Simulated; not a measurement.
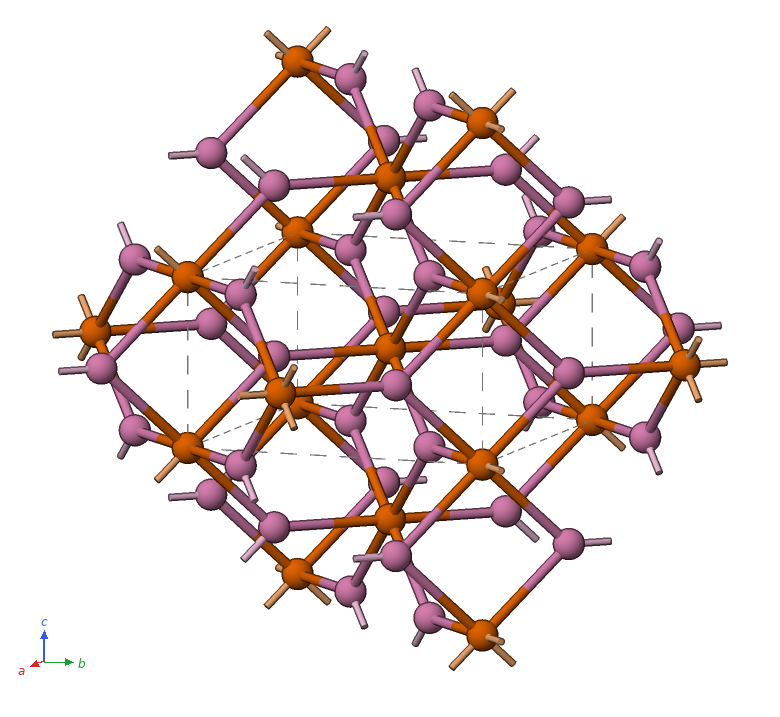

The picture shows a finite piece of the underlying net of a crystal structure, nodes on the atoms' positions. Nodes are coloured by topological kind. Short stubs are edges that leave the cut-out.

> What net is this?

A binodal (3,6)-connected, three-periodic net. It is the rtl net, known from rutile.

> Give point symbol and coordination sequence of each kind of node.

3-connected node: 4·6², sequence 3, 14, 19, 62, 51; 6-connected node: 4²·6¹⁰·8³, sequence 6, 10, 38, 34, 102.

Origin of the net. The compound is WS2 (space group P4_2/mnm, No. 136), taken as coordinates from a relaxation with the program, DFT, PBE, plane waves, PAW; the starting structure was generated, so it need not be a known form of this composition. Bonds are taken as S–W below 2.7 Å; no other contact counts. Simplification: prune 0- and 1-connected atoms, fold 2-connected ones into links. S is a 3-connected node; W is a 6-connected node, in the ratio 2:1.

Run time: the PBE relaxation behind this (6 atoms in its input) took 27 s of wall time on 2 threads (processor not recorded). Launch command: `dft run input.yaml --threads 2 --pin off --max-ram 18432MiB --backend cpu --events-out ev --progress --plain --runs-dir out`. The program was a development build.
